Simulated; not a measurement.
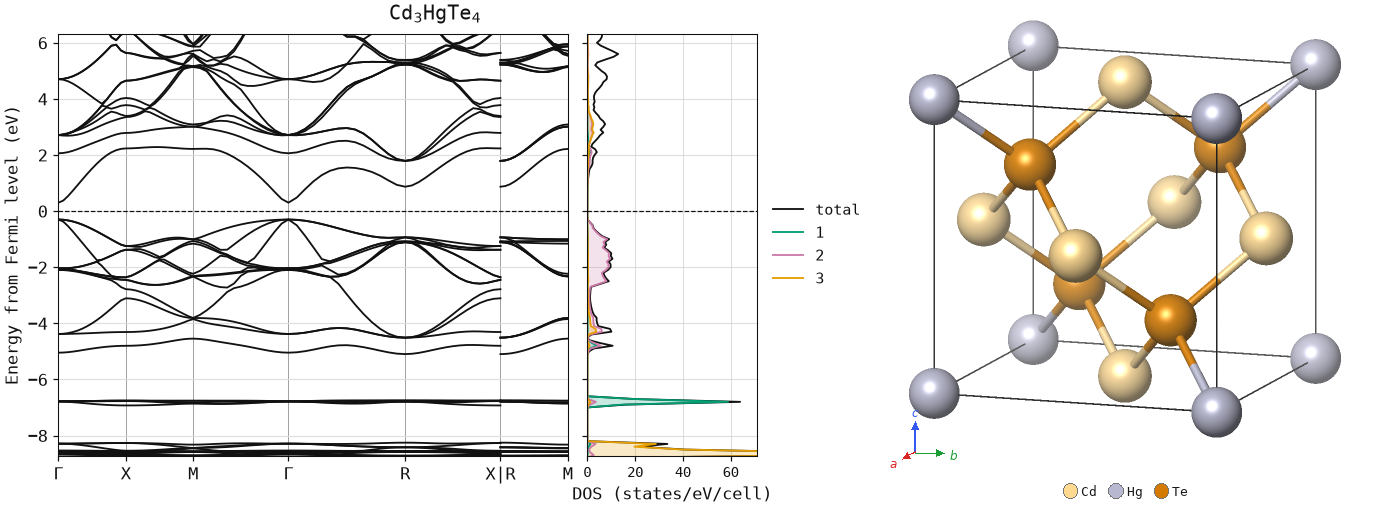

Band structure and density of states, beside the structure. Energies are counted from the Fermi level. The partial curves are projected on Löwdin-orthogonalised atomic shells; they sum to less than the total at higher energies, where shells without a projector contribute.

Structure: Cd3HgTe4, space group P-43m (No. 215), 8 atoms in the cell; a = 6.63 Å, b = 6.63 Å, c = 6.63 Å, α = 90.00°, β = 90.00°, γ = 90.00°.

DFT r2SCAN, scalar-relativistic, plane waves, PAW, no spin polarisation, 6×6×6 k mesh, 500 eV cutoff, Gaussian smearing of 0.01 eV.

The numbered curves are projections. Which is which? The candidates: Cd, Hg, Te.

Answer. 1 is Hg; 2 is Te; 3 is Cd.

Is there a gap? Give its size, its kind and where the band edges lie.

Answer. The material is gapped. The gap along this path is 0.60 eV and direct: both edges lie at Γ.

The structure is an invented one, so it need not be a known or stable phase. Spin-orbit coupling is left out, which matters for Hg and Te.

Run time: the r2SCAN single point behind this (8 atoms in its input) needed 50 s of wall time on 4 threads of AMD EPYC 9R45 (Zen 5), with a peak memory of 2.6 GiB. The host was shared, and the program was a development build.
